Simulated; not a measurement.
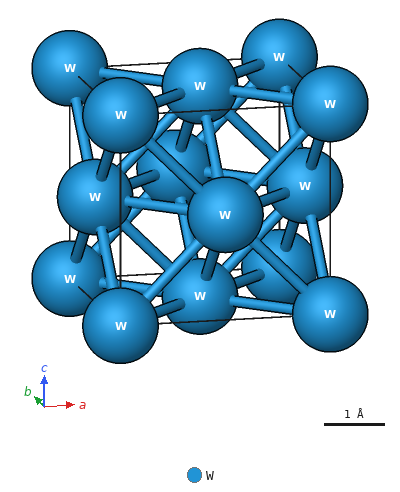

**Figure 1.** The structure as given in the input (ball-and-stick view of the cell 4 times as large as that of the calculation, set on its symmetry axes, seen slightly off an axis).

# Geometry relaxation, with input and output: W

System: W (Fm-3m, 1 atom in the cell).
Method: DFT, PBE, PAW with the program's default frozen-core files, scalar-relativistic, no spin polarisation.

The structure was built on a prototype by a generator; it need not be a known phase. Its volume is 0.71 times that of the source entry. It belongs to a series of runs on one base structure; here: fcc relaxed under pressure, PAW files.

Output:
```
Engine: dft, x86_64-unknown-linux-gnu
Pseudopotentials: kind: paw
Pseudopotential: W, paw, valence charge 14, recommended cutoff 420 eV (normal), W.paw
Functional definition: PBE
  parameter kappa = 0.804
  parameter beta = 0.06672455060314922
  exchange = pbe_x(kappa = kappa, mu = beta*pi^2/3)
  correlation = pbe_c(beta = beta)
Crystal: 1 atoms, lattice volume = 11.689 Å³
Basis set: ecut = 420 eV, 259 PW (Γ), exchange–correlation on 36×36×36 points (8 copies of the dense FFT grid, shifted against one another)
Bands: 11, of which v1, the nominal top of the filled ones, is band 7 counted from 1 (6 counted from 0)
Symmetry: 48 space group operations
Space group: Fm-3m (ITA 225), of the structure as read, at distance tolerance 2.3e-5 Å
k-points: 195 of 5832
Non-local potential: W, projectors of the file, l = 0: 3, l = 1: 2, l = 2: 2, l = 3: 1
PAW form: soft (Blöchl's): semilocal exchange-correlation on the pseudo side does not see the compensation charge
PAW one-centre angular grid: W, 590 points (default); XC on 64 Gauss nodes
Initial density: superposition of atomic densities (neutral atoms: chi_scale 0, normalization atom), corrected by the library's trained network
Initial wavefunctions: pseudopotential atomic-orbital guess
Functional: x = pbe(κ = 0.804, μ = 0.2195149727645171), c = pbe(β = 0.06672455060314922)
SCF iter   1: F=—  HF=-10382.251365 eV  |F-HF|=—  |Δ(HF+E_count)|=         —  Δρ=7.53e-3  dr2=2.02e-3  ethr=1.77e-3  ⟨swp⟩=5.1  Hψ=11575  notcnv=0
preconditioner: auto → none  [metal: Δε(μ)=0.030 eV  Ē_g=11.984 eV  σ=0.100 eV  W_gap=0.08  n_scr=0 (ndim 8)  ℏωp=26.6 eV  f_vac=0.000  D(μ)=0.76/eV (n_scr^D=8)]
SCF iter   2: F=—  HF=-10382.251202 eV  |F-HF|=—  |Δ(HF+E_count)|=   1.63e-4  Δρ=3.65e-3  dr2=3.92e-4  ethr=1.44e-5  ⟨swp⟩=1.3  Hψ=3823  notcnv=0
SCF iter   3: F=—  HF=-10382.251321 eV  |F-HF|=—  |Δ(HF+E_count)|=   1.19e-4  Δρ=2.34e-4  dr2=1.39e-6  ethr=2.80e-6  ⟨swp⟩=2.0  Hψ=2511  notcnv=0
SCF iter   4: F=—  HF=-10382.251320 eV  |F-HF|=—  |Δ(HF+E_count)|=   8.83e-7  Δρ=2.61e-5  dr2=3.89e-8  ethr=9.91e-9  ⟨swp⟩=2.3  Hψ=3360  notcnv=0
iter 5 did not close the SCF: its close was put off for the readings that it lacked (scf_convergence_deferred on its scf_iter line)
SCF iter   5: F=-10382.251320 eV  HF=-10382.251320 eV  |F-HF|=6.25e-9  |Δ(HF+E_count)|=   5.09e-9  Δρ=9.38e-6  dr2=7.71e-9  ethr=2.78e-10  ⟨swp⟩=2.0  Hψ=3530  notcnv=0
SCF iter   6: F=-10382.251320 eV  HF=-10382.251320 eV  |F-HF|=3.35e-10  |Δ(HF+E_count)|=   3.61e-9  Δρ=2.21e-6  dr2=4.11e-10  ethr=5.51e-11  ⟨swp⟩=5.2  Hψ=11200  notcnv=0
SCF 1 converged in 6 iterations: F = -10382.251320 eV  dr2 = 4.11e-10
  greatest PAW one-centre occupation: 0.999 electrons in one spin orbital (limit 2), on the W atom at site 0 (counted from 0), in its partial waves of l = 0
relax step   1: F+E_penalty+E_count = -10382.25131996 eV  Δ(F+E_penalty+E_count) = +0.000e0 eV  max|allowed force component| = 0.000e0 eV/Å  Δτ_max = 0.0000 Å  P = +186.537 GPa  Ω = 11.689 Å³  (6 SCF iters, dr2 threshold 1.00e-7 eV, accepted)
Crystal: 1 atoms, lattice volume = 11.557 Å³
Basis set: ecut = 420 eV, 229 PW (Γ), exchange–correlation on 36×36×36 points (8 copies of the dense FFT grid, shifted against one another)
Initial density: handed on by an earlier stage of this run
Initial wavefunctions: those handed on with the density
iter 1 solved again at ethr=3.28e-7 eV; its pass at ethr=3.10e-3 eV (dr2=4.59e-5 eV) is discarded
SCF iter   1: F=—  HF=-10382.092634 eV  |F-HF|=—  |Δ(HF+E_count)|=         —  Δρ=6.58e-4  dr2=2.85e-5  ethr=3.28e-7  ⟨swp⟩=2.0  Hψ=14567  notcnv=0
preconditioner: auto → none  [metal: Δε(μ)=0.031 eV  Ē_g=12.111 eV  σ=0.100 eV  W_gap=0.08  n_scr=0 (ndim 8)  ℏωp=26.8 eV  f_vac=0.000  D(μ)=0.74/eV (n_scr^D=8)]
SCF iter   2: F=—  HF=-10382.092634 eV  |F-HF|=—  |Δ(HF+E_count)|=   2.45e-7  Δρ=2.89e-4  dr2=3.88e-6  ethr=2.04e-7  ⟨swp⟩=2.5  Hψ=3556  notcnv=0
SCF iter   3: F=-10382.092637 eV  HF=-10382.092637 eV  |F-HF|=7.66e-8  |Δ(HF+E_count)|=   2.71e-6  Δρ=2.99e-5  dr2=3.74e-8  ethr=7.14e-10  ⟨swp⟩=7.2  Hψ=12490  notcnv=0
SCF 2 converged in 3 iterations: F = -10382.092637 eV  dr2 = 3.74e-8
relax step   2: F+E_penalty+E_count = -10382.09263705 eV  Δ(F+E_penalty+E_count) = +1.587e-1 eV  max|allowed force component| = 0.000e0 eV/Å  Δτ_max = 0.0000 Å  P = +196.860 GPa  Ω = 11.557 Å³  energy of the carried Pulay correction = +1.332e-4 eV  (3 SCF iters, dr2 threshold 1.00e-7 eV, rejected (line search))
Crystal: 1 atoms, lattice volume = 11.645 Å³
iter 1 solved again at ethr=1.43e-7 eV; its pass at ethr=3.10e-3 eV (dr2=2.00e-5 eV) is discarded
SCF iter   1: F=—  HF=-10382.198634 eV  |F-HF|=—  |Δ(HF+E_count)|=         —  Δρ=4.11e-4  dr2=1.16e-5  ethr=1.43e-7  ⟨swp⟩=2.0  Hψ=14196  notcnv=0
preconditioner: auto → none  [metal: Δε(μ)=0.015 eV  Ē_g=12.028 eV  σ=0.100 eV  W_gap=0.04  n_scr=0 (ndim 8)  ℏωp=26.7 eV  f_vac=0.000  D(μ)=0.76/eV (n_scr^D=8)]
SCF iter   2: F=—  HF=-10382.198632 eV  |F-HF|=—  |Δ(HF+E_count)|=   1.30e-6  Δρ=1.79e-4  dr2=1.55e-6  ethr=8.25e-8  ⟨swp⟩=2.6  Hψ=3560  notcnv=0
SCF iter   3: F=—  HF=-10382.198634 eV  |F-HF|=—  |Δ(HF+E_count)|=   1.36e-6  Δρ=1.92e-5  dr2=1.48e-8  ethr=1.11e-8  ⟨swp⟩=2.1  Hψ=2762  notcnv=0
SCF iter   4: F=—  HF=-10382.198634 eV  |F-HF|=—  |Δ(HF+E_count)|=   2.98e-8  Δρ=2.07e-6  dr2=1.75e-10  ethr=1.06e-10  ⟨swp⟩=2.3  Hψ=3255  notcnv=0
SCF iter   5: F=-10382.198634 eV  HF=-10382.198634 eV  |F-HF|=3.64e-12  |Δ(HF+E_count)|=  2.80e-10  Δρ=1.60e-7  dr2=1.25e-12  ethr=1.00e-12  ⟨swp⟩=6.0  Hψ=8891  notcnv=0
SCF 3 converged in 5 iterations: F = -10382.198634 eV  dr2 = 1.25e-12
relax step   3: F+E_penalty+E_count = -10382.19863372 eV  Δ(F+E_penalty+E_count) = +5.269e-2 eV  max|allowed force component| = 0.000e0 eV/Å  Δτ_max = 0.0000 Å  P = +189.973 GPa  Ω = 11.645 Å³  energy of the carried Pulay correction = +4.486e-5 eV  (5 SCF iters, accepted)
Initial wavefunctions: pseudopotential atomic-orbital guess (no wavefunctions were taken with the density)
iter 1 solved again at ethr=2.38e-8 eV; its pass at ethr=3.10e-3 eV (dr2=3.34e-6 eV) is discarded
SCF iter   1: F=—  HF=-10382.198588 eV  |F-HF|=—  |Δ(HF+E_count)|=         —  Δρ=1.60e-5  dr2=4.64e-9  ethr=2.38e-8  ⟨swp⟩=3.2  Hψ=17570  notcnv=0
preconditioner: auto → none  [metal: Δε(μ)=0.014 eV  Ē_g=12.028 eV  σ=0.100 eV  W_gap=0.03  n_scr=0 (ndim 8)  ℏωp=26.7 eV  f_vac=0.000  D(μ)=0.76/eV (n_scr^D=8)]
SCF iter   2: F=—  HF=-10382.198587 eV  |F-HF|=—  |Δ(HF+E_count)|=   5.65e-7  Δρ=7.68e-6  dr2=9.45e-10  ethr=3.31e-11  ⟨swp⟩=2.3  Hψ=3508  notcnv=0
SCF iter   3: F=-10382.198587 eV  HF=-10382.198587 eV  |F-HF|=3.64e-12  |Δ(HF+E_count)|=  3.02e-10  Δρ=6.95e-7  dr2=1.14e-11  ethr=1.00e-12  ⟨swp⟩=5.1  Hψ=11608  notcnv=0
SCF 4 converged in 3 iterations: F = -10382.198587 eV  dr2 = 1.14e-11
relax step   4: F+E_penalty+E_count = -10382.19858709 eV  Δ(F+E_penalty+E_count) = +4.663e-5 eV  max|allowed force component| = 0.000e0 eV/Å  Δτ_max = 0.0000 Å  P = +189.974 GPa  Ω = 11.645 Å³  stress off target by 2.61e-2 GPa  SCF on the basis re-selected at this cell (its energy is not comparable with the rows above)  (3 SCF iters)
```

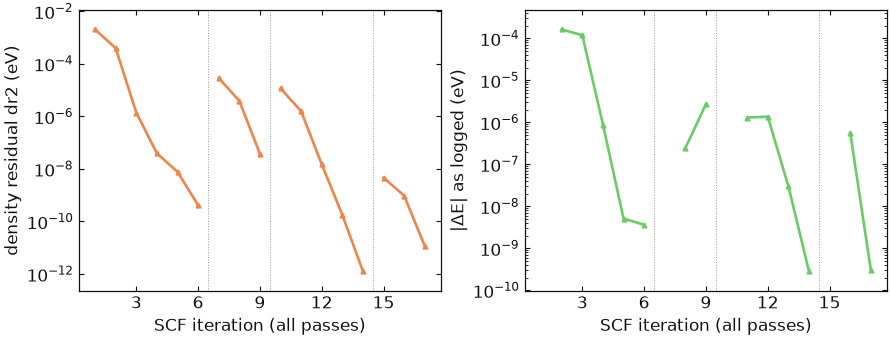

**Figure 2.** Convergence of the self-consistent field: density residual dr2 and size of the energy change against the SCF iteration. The dotted lines part the SCF passes of the relaxation: geometry steps, rejected trials and re-solves on a re-selected basis. The passes take 6, 3, 5 and 3 iterations.

```
basis re-selected at this cell: Δ(F+E_penalty+E_count) = +4.663e-5 eV, ΔP = +0.001 GPa vs the last step (what re-selecting the basis moved, of the pressure what is left beyond the Pulay correction that the steps carried, after the strain that the cell walked since its last selection, with what the two solves' SCF thresholds leave and, on support functions, any second-order correction that the steps lacked; it is no measure of the basis error at this ecutwfc). This SCF's stress stands 2.61e-2 GPa from its target on what of the cell is left free (relax.cell.stress_tol is 9.50e-2 GPa) and its largest allowed force component is 0.00e0 eV/Å (relax.f_tol is 5.00e-3 eV/Å): within both
SCF converged after 3 iterations
Free energy (F): -10382.198587 eV
Harris-Foulkes:  -10382.198587 eV  (|F-HF|=3.64e-12)
Internal energy: -10382.173727 eV  (E = F + TS)
E sigma→0 (E₀):  -10382.186157 eV
Entropy (-TS):   -0.024860 eV (-24.860 meV/atom)
Fermi energy:    31.119479 eV
--- Per-component energies (eV) ---
  E_band       = 41.610256
  E_kinetic    = 470.907661
  E_local      = -383.665779  (includes V_loc(G=0)·N_el)
  E_nonlocal   = 4.668385
  E_hartree    = 162.089804
  E_xc         = -273.014401
  E_vxc        = -246.888449  (∫ρ·V_xc dr)
  E_paw        = -8564.937996  (= ΣΔE_a)
  E_vpaw       = -127.591058  (= ΣTr[D̂ρ^β])
  E_aug_tail   = -0.000063  (compensation charges beyond the density's cutoff)
  E_ewald      = -1798.221338
  E_smearing   = -0.024860  (= −TS)
  E_closure    = 0.000000  (closes the sum)
  Σ components = -10382.198587   (vs F -10382.198587, Δ=0.00e0)
--- Forces (eV/Å), atoms counted from 1 ---
  atom   1  W     -0.00000000    -0.00000000     0.00000000
  max |Σ_I F_I| component: 9.86e-32 eV/Å
--- Stress (GPa, compression-positive) ---
      189.973879      -0.000000      -0.000000
       -0.000000     189.973879      -0.000000
       -0.000000      -0.000000     189.973879
  P = ⅓ Tr σ = 189.9739 GPa (1899.739 kbar)
--- Band table (eV; the first three rows and the last of 195) ---
  k-point 0: bands = ["-42.2180", "-4.9890", "-4.9890", "-4.9890", "20.5616", "29.8106", "29.8106", "29.8106", "34.8241", "34.8241", "44.1184"]
  k-point 1: bands = ["-42.2044", "-5.1077", "-5.0024", "-5.0024", "20.7781", "29.6457", "29.9108", "29.9108", "34.7051", "34.7051", "44.5358"]
  k-point 2: bands = ["-42.1651", "-5.4419", "-5.0409", "-5.0409", "21.3822", "29.2487", "30.1715", "30.1715", "34.4350", "34.4350", "45.6178"]
  k-point 194: bands = ["-41.5961", "-7.3791", "-7.0446", "-6.2782", "25.2379", "27.5019", "29.3476", "32.9261", "40.1981", "46.1135", "46.6246"]
--- Relaxed structure (3 steps of the walk, 2 accepted, 1 SCFs on fresh bases) ---
  F+E_penalty+E_count = -10382.19858709 eV   max|allowed force component| = 0.000e0 eV/Å   (the final SCF, on the basis selected at the relaxed cell)
  cell:  # Å, volume = 11.6446 Å³
    - [2.038148813158236e-34, 1.7989993582757422, 1.7989993582757422]
    - [1.7989993582757422, -1.019074406579118e-34, 1.7989993582757422]
    - [1.7989993582757422, 1.7989993582757422, 0.0]
  atoms:
    - { symbol: W, position: [0.0, 0.0, 0.0] }
```

File rho_z.tsv:
```
# z_ang	rho[e/angstrom^3]
# format = dft-planar-average/11
# lattice	0.000000000	1.798999358	1.798999358
# lattice	1.798999358	-0.000000000	1.798999358
# lattice	1.798999358	1.798999358	0.000000000
# sites	1
# site	74	0.000000000	0.000000000	0.000000000
0.000000	1.911449e0
0.141343	1.882012e0
0.282685	1.781400e0
0.424028	1.592863e0
0.565371	1.330908e0
0.706714	1.047594e0
0.848056	8.024713e-1
0.989399	6.316759e-1
1.130742	5.397485e-1
1.272085	5.122139e-1
1.413427	5.397485e-1
1.554770	6.316759e-1
1.696113	8.024713e-1
1.837456	1.047594e0
1.978798	1.330908e0
2.120141	1.592863e0
2.261484	1.781400e0
2.402827	1.882012e0
```

File v_z.tsv:
```
# z_ang	v_es[eV]	v_tot[eV]
# format = dft-planar-average/11
# xc	pbe
# density_cutoff_ev	1680
# datasets	W=:simpson_from_first_knot:soft
# lattice	0.000000000	1.798999358	1.798999358
# lattice	1.798999358	-0.000000000	1.798999358
# lattice	1.798999358	1.798999358	0.000000000
# sites	1
# site	74	0.000000000	0.000000000	0.000000000
0.000000	3.332571e0	-1.533379e1
0.141343	3.883634e0	-1.461383e1
0.282685	5.496576e0	-1.249587e1
0.424028	8.048354e0	-9.130057e0
0.565371	1.132541e1	-4.813216e0
0.706714	1.501414e1	-6.526918e-3
0.848056	1.869518e1	4.682683e0
0.989399	2.186108e1	8.594757e0
1.130742	2.399568e1	1.116195e1
1.272085	2.474481e1	1.204959e1
1.413427	2.399568e1	1.116195e1
1.554770	2.186108e1	8.594757e0
1.696113	1.869518e1	4.682683e0
1.837456	1.501414e1	-6.526918e-3
1.978798	1.132541e1	-4.813216e0
2.120141	8.048354e0	-9.130057e0
2.261484	5.496576e0	-1.249587e1
2.402827	3.883634e0	-1.461383e1
```

Trajectory as extended XYZ (Å, eV, eV/Å), 4 frames, from step=1 to step=4:
```
1
Lattice="0.0000 1.8013 1.8013 1.8013 0.0000 1.8013 1.8013 1.8013 0.0000" Properties=species:S:1:pos:R:3:forces:R:3 step=1 energy=-10382.25132 pressure_GPa=186.54
W     0.0000    0.0000    0.0000    0.0000   0.0000   0.0000
1
Lattice="0.0000 1.7945 1.7945 1.7945 0.0000 1.7945 1.7945 1.7945 0.0000" Properties=species:S:1:pos:R:3:forces:R:3 step=2 energy=-10382.09264 pressure_GPa=196.86 accepted=F
W     0.0000    0.0000    0.0000    0.0000   0.0000   0.0000
1
Lattice="0.0000 1.7990 1.7990 1.7990 0.0000 1.7990 1.7990 1.7990 0.0000" Properties=species:S:1:pos:R:3:forces:R:3 step=3 energy=-10382.19863 pressure_GPa=189.97
W     0.0000    0.0000    0.0000    0.0000   0.0000   0.0000
1
Lattice="0.0000 1.7990 1.7990 1.7990 0.0000 1.7990 1.7990 1.7990 0.0000" Properties=species:S:1:pos:R:3:forces:R:3 step=4 energy=-10382.19859 pressure_GPa=189.97
W     0.0000    0.0000    0.0000    0.0000   0.0000   0.0000
```

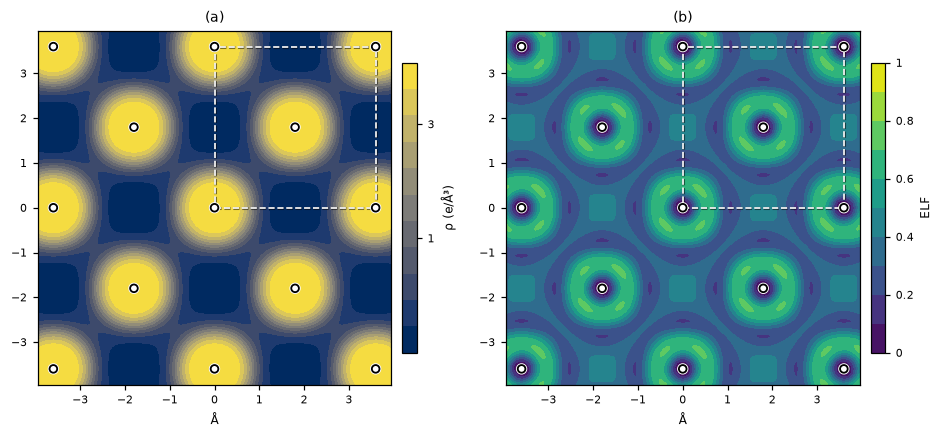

**Figure 3.** (a) valence electron density; (b) ELF on the (010) plane of the conventional cell. Circles mark the nuclei in the plane (W). Atoms in the plane: W. W–W (2.54 Å): the density is about 0.56 e/Å³ at the midpoint; the ELF is about 0.30 at the midpoint (no shared electron pair). Away from the nuclei the density in this plane falls to 0.33 e/Å³ at its lowest. The strong features right at W lie inside the PAW spheres (semicore, d or f shells) and say nothing about bonding. The plotted fields are those of the smooth pseudo-waves, so they aren't physical inside the PAW spheres.

This output came from the following input.

Input:
```yaml
crystal:
  lattice:
    - [0.0, 1.8013075482, 1.8013075482]
    - [1.8013075482, 0.0, 1.8013075482]
    - [1.8013075482, 1.8013075482, 0.0]
  atoms:
    - { symbol: W, position: [0.0, 0.0, 0.0] }
kpoints:
  mp_grid: { grid: [18, 18, 18] }
scf:
  occupations: { method: fermi_dirac, width: 0.1 }
hamiltonian:
  xc: pbe
  pseudopotentials: { kind: paw }
output:
  forces: true
  stress: true
  eigenvalues: true
  write_density: true
  write_potential: true
  elf: true
  volumetric_format: npy
relax:
  f_tol: 0.005
  max_steps: 40
  cell: { p_target: 190.0, stress_tol: 0.095 }
```

Launch command:
```bash
dft run input.yaml --threads 1 --pin off --max-ram 3584MiB --backend cpu --events-out ev --progress --plain --runs-dir out
```

Results in brief:

- outcome: converged
- space group (tolerance 0.01 Å): Fm-3m (225)
- electrons treated: 14
- free energy: −10382.1986 eV
- Fermi energy: 31.119 eV
- pressure: 189.97 GPa
- final volume: 11.64 Å³
- largest force (length of the vector) at the end: under 0.001 eV/Å
- final cell: a = 2.544 Å, b = 2.544 Å, c = 2.544 Å, α = 60.00°, β = 60.00°, γ = 60.00°
- hardware: 1 thread of AMD EPYC (Zen 5), 64 GiB of memory available, shared host
- wall time: 3.5 s
- peak memory: 0.38 GiB

Remarks:

Spin–orbit coupling is left out, which matters for W. The cell was relaxed to the target pressure of the input; what is minimised is then the enthalpy E + pV.
